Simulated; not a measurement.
Geometry relaxation of GeSe

System: GeSe (R3m, 2 atoms in the cell).
Method: DFT, PBE, dispersion d3bj, plane waves, PAW, no spin polarisation.

The structure was built on a prototype by a generator; it need not be a known phase. Figures and captions count atoms from 1; the log counts them from 0 in places.

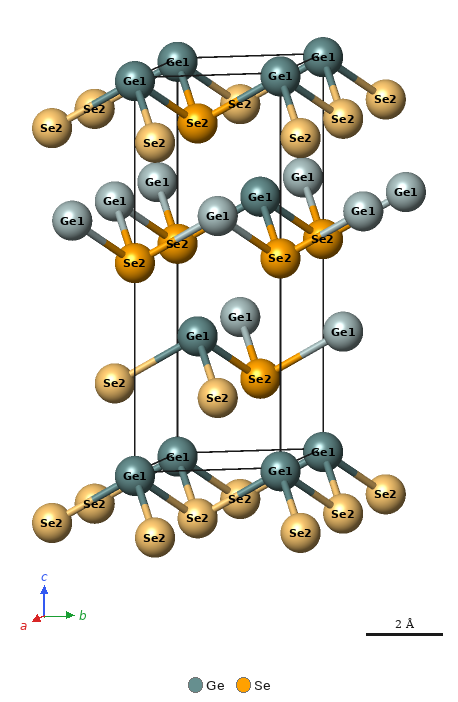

Fig. 1: The input geometry (ball-and-stick view of the cell 3 times as large as that of the calculation, set on its symmetry axes, seen slightly off an axis; neighbours outside the cell are drawn fainter; atoms are numbered from 1 in the order of the input).

**Input**
```yaml
crystal:
  lattice:
    - [1.9846330608, 1.1458284319, 3.5231074423]
    - [-1.9846330608, 1.1458284319, 3.5231074423]
    - [0.0, -2.2916568638, 3.5231074423]
  atoms:
    - { symbol: Ge, position: [0.0090633537, 0.0090633537, 0.0090633537] }
    - { symbol: Se, position: [0.4699366463, 0.4699366463, 0.4699366463] }
basis:
  ecutwfc: 420
kpoints:
  mp_grid: { grid: [6, 6, 6] }
hamiltonian:
  xc: pbe
  dispersion: d3bj
scf:
  occupations: { method: gaussian, width: 0.02 }
output:
  forces: true
  stress: true
  eigenvalues: true
  write_density: true
  write_potential: true
  elf: true
  volumetric_format: npy
relax:
  adjacent_minimum: "off"
  f_tol: 0.005
  max_steps: 80
  cell: { stress_tol: 0.05 }
```

Launch command:
```bash
dft run input.yaml --threads 1 --pin off --max-ram 2560MiB --backend cpu --events-out ev --progress --plain --runs-dir out
```

**The program's output**
```
Engine: dft, x86_64-unknown-linux-gnu
Pseudopotentials: kind: paw
Pseudopotential: Ge, paw, valence charge 14, recommended cutoff 420 eV (normal), Ge.paw
Pseudopotential: Se, paw, valence charge 16, recommended cutoff 420 eV (normal), Se.paw
Functional definition: PBE
  parameter kappa = 0.804
  parameter beta = 0.06672455060314922
  exchange = pbe_x(kappa = kappa, mu = beta*pi^2/3)
  correlation = pbe_c(beta = beta)
Crystal: 2 atoms, lattice volume = 48.070 Å³
Basis set: ecut = 420 eV, 941 PW (Γ), exchange–correlation on 60×60×60 points (8 copies of the dense FFT grid, shifted against one another)
Bands: 19, of which v1, the nominal top of the filled ones, is band 15 counted from 1 (14 counted from 0)
Symmetry: 6 space group operations
Space group: R3m (ITA 160), of the structure as read, at distance tolerance 3.6e-5 Å
k-points: 32 of 216 (time reversal used)
Non-local potential: Ge, projectors of the file, l = 0: 2, l = 1: 2, l = 2: 3, l = 3: 1
Non-local potential: Se, projectors of the file, l = 0: 2, l = 1: 2, l = 2: 3, l = 3: 1
PAW form: soft (Blöchl's): semilocal exchange-correlation on the pseudo side does not see the compensation charge
PAW one-centre angular grid: Ge, 590 points (default); XC on 64 Gauss nodes
PAW one-centre angular grid: Se, 590 points (default); XC on 64 Gauss nodes
Initial density: superposition of atomic densities (neutral atoms: chi_scale 0, normalization atom), corrected by the library's trained network
Initial wavefunctions: pseudopotential atomic-orbital guess
Functional: x = pbe(κ = 0.804, μ = 0.2195149727645171), c = pbe(β = 0.06672455060314922)
SCF iter   1: F=—  HF=-9765.227899 eV  |F-HF|=—  |Δ(HF+E_count)|=         —  Δρ=1.28e-3  dr2=1.01e-3  ethr=1.77e-3  ⟨swp⟩=6.0  Hψ=2718  notcnv=0
preconditioner: auto → none  [insulator: Δε(μ)=0.536 eV  Ē_g=9.930 eV  σ=0.020 eV  W_gap=1.00  n_scr=14 (ndim 8)  ℏωp=16.9 eV  f_vac=0.019  D(μ)=0.00/eV (n_scr^D=0)  ε∞_Penn≈3.9]
SCF iter   2: F=—  HF=-9765.227721 eV  |F-HF|=—  |Δ(HF+E_count)|=   1.78e-4  Δρ=5.36e-4  dr2=8.74e-5  ethr=3.36e-6  ⟨swp⟩=2.2  Hψ=1461  notcnv=0
SCF iter   3: F=—  HF=-9765.227786 eV  |F-HF|=—  |Δ(HF+E_count)|=   6.47e-5  Δρ=2.53e-4  dr2=1.63e-5  ethr=2.91e-7  ⟨swp⟩=2.6  Hψ=1085  notcnv=0
SCF iter   4: F=—  HF=-9765.227818 eV  |F-HF|=—  |Δ(HF+E_count)|=   3.24e-5  Δρ=1.09e-4  dr2=6.79e-6  ethr=5.42e-8  ⟨swp⟩=2.0  Hψ=768  notcnv=0
SCF iter   5: F=—  HF=-9765.227820 eV  |F-HF|=—  |Δ(HF+E_count)|=   2.28e-6  Δρ=2.65e-5  dr2=2.11e-7  ethr=2.26e-8  ⟨swp⟩=2.2  Hψ=820  notcnv=0
SCF iter   6: F=-9765.227821 eV  HF=-9765.227821 eV  |F-HF|=1.97e-8  |Δ(HF+E_count)|=   3.91e-7  Δρ=5.96e-6  dr2=9.47e-9  ethr=3.33e-10  ⟨swp⟩=9.0  Hψ=4595  notcnv=0
WARN: dispersion: an atom stands within reach of a switch of its C6 between two reference coordination numbers of its element: through that C6 alone, e_disp changes by 0.025 eV or more while the distances to its neighbours run over a stretch of 0.05 Å that contains this geometry (sites counted from 0 in the run's list of atoms or, in a supercell that it derives, in that cell's: here a list of 2) — site 0 (Ge): coordination number 3.321 (about 3.04 to 3.61 with every neighbour 0.05 Å farther or nearer), switch near 3.408 between the references 2.919 (weight 0.66) and 3.897 (weight 0.34), e_disp changing by some 0.04 eV. This is how the published method behaves, and the energy and the forces stay consistent. Where you compare this geometry's total energy with another's, compare their components.e_disp too, and, where the geometries are yours to choose, keep both on one side of the switch, which a site's coordination number tells: a relaxation that ends in reach of it can search the other side under relax.adjacent_minimum: search, except where no move that the cell, the constraints and the symmetry allow carries the atom there
SCF 1 converged in 6 iterations: F = -9765.227821 eV  dr2 = 9.47e-9
  greatest PAW one-centre occupation: 1.000 electrons in one spin orbital (limit 2), on the Se atom at site 1 (counted from 0), in its partial waves of l = 2
relax step   1: F+E_penalty+E_count = -9765.22782073 eV  Δ(F+E_penalty+E_count) = +0.000e0 eV  max|allowed force component| = 1.014e-3 eV/Å  Δτ_max = 0.0000 Å  P = +0.009 GPa  Ω = 48.070 Å³  (6 SCF iters, dr2 threshold 1.00e-7 eV, accepted)
Initial density: handed on by an earlier stage of this run
Initial wavefunctions: pseudopotential atomic-orbital guess (no wavefunctions were taken with the density)
iter 1 solved again at ethr=6.61e-8 eV; its pass at ethr=3.10e-3 eV (dr2=1.98e-5 eV) is discarded
SCF iter   1: F=—  HF=-9765.227821 eV  |F-HF|=—  |Δ(HF+E_count)|=         —  Δρ=6.03e-6  dr2=9.74e-9  ethr=6.61e-8  ⟨swp⟩=2.8  Hψ=4429  notcnv=0
preconditioner: auto → none  [insulator: Δε(μ)=0.540 eV  Ē_g=9.933 eV  σ=0.020 eV  W_gap=1.00  n_scr=14 (ndim 8)  ℏωp=16.9 eV  f_vac=0.020  D(μ)=0.00/eV (n_scr^D=0)  ε∞_Penn≈3.9]
SCF iter   2: F=—  HF=-9765.227821 eV  |F-HF|=—  |Δ(HF+E_count)|=   5.72e-7  Δρ=3.12e-6  dr2=2.30e-9  ethr=3.25e-11  ⟨swp⟩=2.2  Hψ=1071  notcnv=0
SCF iter   3: F=—  HF=-9765.227821 eV  |F-HF|=—  |Δ(HF+E_count)|=   6.86e-9  Δρ=1.27e-6  dr2=5.49e-10  ethr=7.65e-12  ⟨swp⟩=2.0  Hψ=768  notcnv=0
SCF iter   4: F=—  HF=-9765.227821 eV  |F-HF|=—  |Δ(HF+E_count)|=   1.08e-9  Δρ=2.87e-7  dr2=5.39e-11  ethr=1.83e-12  ⟨swp⟩=3.0  Hψ=1087  notcnv=0
SCF iter   5: F=-9765.227821 eV  HF=-9765.227821 eV  |F-HF|=7.28e-12  |Δ(HF+E_count)|=  2.18e-11  Δρ=5.27e-8  dr2=1.08e-12  ethr=1.00e-12  ⟨swp⟩=5.0  Hψ=2659  notcnv=0
WARN: dispersion: an atom stands within reach of a switch of its C6 between two reference coordination numbers of its element: through that C6 alone, e_disp changes by 0.025 eV or more while the distances to its neighbours run over a stretch of 0.05 Å that contains this geometry (sites counted from 0 in the run's list of atoms or, in a supercell that it derives, in that cell's: here a list of 2) — site 0 (Ge): coordination number 3.321 (about 3.04 to 3.61 with every neighbour 0.05 Å farther or nearer), switch near 3.408 between the references 2.919 (weight 0.66) and 3.897 (weight 0.34), e_disp changing by some 0.04 eV. This is how the published method behaves, and the energy and the forces stay consistent. Where you compare this geometry's total energy with another's, compare their components.e_disp too, and, where the geometries are yours to choose, keep both on one side of the switch, which a site's coordination number tells: a relaxation that ends in reach of it can search the other side under relax.adjacent_minimum: search, except where no move that the cell, the constraints and the symmetry allow carries the atom there
SCF 2 converged in 5 iterations: F = -9765.227821 eV  dr2 = 1.08e-12
relax step   2: F+E_penalty+E_count = -9765.22782074 eV  Δ(F+E_penalty+E_count) = -5.322e-9 eV  max|allowed force component| = 9.846e-4 eV/Å  Δτ_max = 0.0000 Å  P = +0.009 GPa  Ω = 48.070 Å³  stress off target by 2.98e-2 GPa  SCF on the basis re-selected at this cell (its energy is not comparable with the rows above)  (5 SCF iters)
```

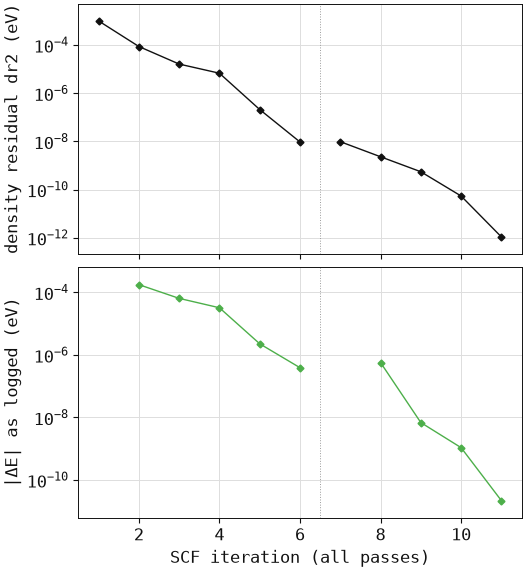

Fig. 2: Convergence of the self-consistent field: density residual dr2 and size of the energy change against the SCF iteration. The dotted lines part the SCF passes of the relaxation: geometry steps, rejected trials and re-solves on a re-selected basis. The passes take 6 and 5 iterations.

```
basis re-selected at this cell: Δ(F+E_penalty+E_count) = -5.322e-9 eV, ΔP = +0.000 GPa vs the last step (what re-selecting the basis moved, of the pressure what is left beyond the Pulay correction that the steps carried, after the strain that the cell walked since its last selection, with what the two solves' SCF thresholds leave and, on support functions, any second-order correction that the steps lacked; it is no measure of the basis error at this ecutwfc). This SCF's stress stands 2.98e-2 GPa from its target on what of the cell is left free (relax.cell.stress_tol is 5.00e-2 GPa) and its largest allowed force component is 9.85e-4 eV/Å (relax.f_tol is 5.00e-3 eV/Å): within both
SCF converged after 5 iterations
Free energy (F): -9765.227821 eV
Harris-Foulkes:  -9765.227821 eV  (|F-HF|=7.28e-12)
Internal energy: -9765.227821 eV  (E = F + TS)
E sigma→0 (E₀):  -9765.227821 eV
Fermi energy:    8.439351 eV
--- Per-component energies (eV) ---
  E_band       = -535.642674
  E_kinetic    = 226.600455
  E_local      = -4739.397773  (includes V_loc(G=0)·N_el)
  E_nonlocal   = -181.932950
  E_hartree    = 2202.355951
  E_xc         = -179.089151
  E_vxc        = -161.597115  (∫ρ·V_xc dr)
  E_paw        = -3925.732657  (= ΣΔE_a)
  E_vpaw       = -84.026937  (= ΣTr[D̂ρ^β])
  E_aug_tail   = -0.000259  (compensation charges beyond the density's cutoff)
  E_ewald      = -3167.341441
  E_disp       = -0.689996  (pairwise vdW)
  E_smearing   = -0.000000  (= −TS)
  E_closure    = -0.000000  (closes the sum)
  Σ components = -9765.227821   (vs F -9765.227821, Δ=0.00e0)
--- Forces (eV/Å), atoms counted from 1 ---
  atom   1  Ge     0.00000000     0.00000000     0.00098467
  atom   2  Se     0.00000000    -0.00000000    -0.00098460
  max |Σ_I F_I| component: 6.73e-8 eV/Å
--- Stress (GPa, compression-positive) ---
       -0.000681      -0.000000       0.000000
        0.000000      -0.000681       0.000000
        0.000000       0.000000       0.029847
  P = ⅓ Tr σ = 0.0095 GPa (0.095 kbar)
--- Band table (eV; the first three rows and the last of 32) ---
  k-point 0: bands = ["-39.5156", "-39.5156", "-39.5028", "-39.5028", "-39.4977", "-16.4913", "-16.4913", "-16.4784", "-16.4784", "-16.4753", "-6.0541", "2.7800", "6.1740", "6.3259", "6.3259", "11.1790", "12.0475", "12.0475", "15.3365"]
  k-point 1: bands = ["-39.5156", "-39.5155", "-39.5028", "-39.5028", "-39.4977", "-16.4919", "-16.4901", "-16.4787", "-16.4787", "-16.4743", "-5.8066", "1.8596", "6.0281", "6.2173", "6.8891", "10.7324", "11.4173", "11.4904", "14.5770"]
  k-point 2: bands = ["-39.5156", "-39.5153", "-39.5028", "-39.5028", "-39.4976", "-16.4933", "-16.4879", "-16.4794", "-16.4791", "-16.4723", "-5.1832", "0.2552", "5.9795", "6.0369", "7.6161", "9.5123", "10.2019", "10.5321", "15.5978"]
  k-point 31: bands = ["-39.5156", "-39.5156", "-39.5027", "-39.5027", "-39.4976", "-16.4926", "-16.4926", "-16.4764", "-16.4764", "-16.4743", "-5.1509", "-0.3118", "6.4586", "6.4586", "7.8837", "9.8248", "9.8811", "9.8811", "16.7920"]
--- Relaxed structure (1 steps of the walk, 1 accepted, 1 SCFs on fresh bases) ---
  F+E_penalty+E_count = -9765.22782074 eV   max|allowed force component| = 9.846e-4 eV/Å   (the final SCF, on the basis selected at the relaxed cell)
  cell:  # Å, volume = 48.0703 Å³
    - [1.9846330608038876, 1.1458284318977554, 3.5231074423]
    - [-1.9846330608038876, 1.1458284318977554, 3.5231074423]
    - [0.0, -2.2916568637955113, 3.5231074423]
  atoms:
    - { symbol: Ge, position: [0.009063353699999999, 0.009063353699999999, 0.009063353699999999] }
    - { symbol: Se, position: [0.46993664629999987, 0.46993664629999987, 0.46993664629999987] }
```

**Trajectory as extended XYZ (Å, eV, eV/Å), 2 frames, from step=1 to step=2**
```
2
Lattice="1.9846 1.1458 3.5231 -1.9846 1.1458 3.5231 0.0000 -2.2917 3.5231" Properties=species:S:1:pos:R:3:forces:R:3 step=1 energy=-9765.22782 pressure_GPa=0.01
Ge    0.0000    0.0000    0.0958    0.0000   0.0000   0.0010
Se    0.0000    0.0000    4.9669    0.0000   0.0000  -0.0010
2
Lattice="1.9846 1.1458 3.5231 -1.9846 1.1458 3.5231 0.0000 -2.2917 3.5231" Properties=species:S:1:pos:R:3:forces:R:3 step=2 energy=-9765.22782 pressure_GPa=0.01
Ge    0.0000    0.0000    0.0958    0.0000   0.0000   0.0010
Se    0.0000    0.0000    4.9669    0.0000   0.0000  -0.0010
```

**Summary**

- outcome: converged
- space group (tolerance 0.01 Å): R3m (160)
- electrons treated: 30
- free energy: −9765.2278 eV
- Fermi energy: 8.439 eV
- gap on the k-point mesh: 0.54 eV
- pressure: 0.01 GPa
- final volume: 48.07 Å³
- largest force (length of the vector) at the end: 0.001 eV/Å
- final cell: a = 4.203 Å, b = 4.203 Å, c = 4.203 Å, α = 56.36°, β = 56.36°, γ = 56.36°
- hardware: 1 thread of AMD EPYC (Zen 3), 189 GiB of memory available, shared host
- wall time: 14 s
- peak memory: 0.38 GiB

**Notes**

These settings are looser than, or depart from, a standard set-up, so the numbers are not reference values for this system.
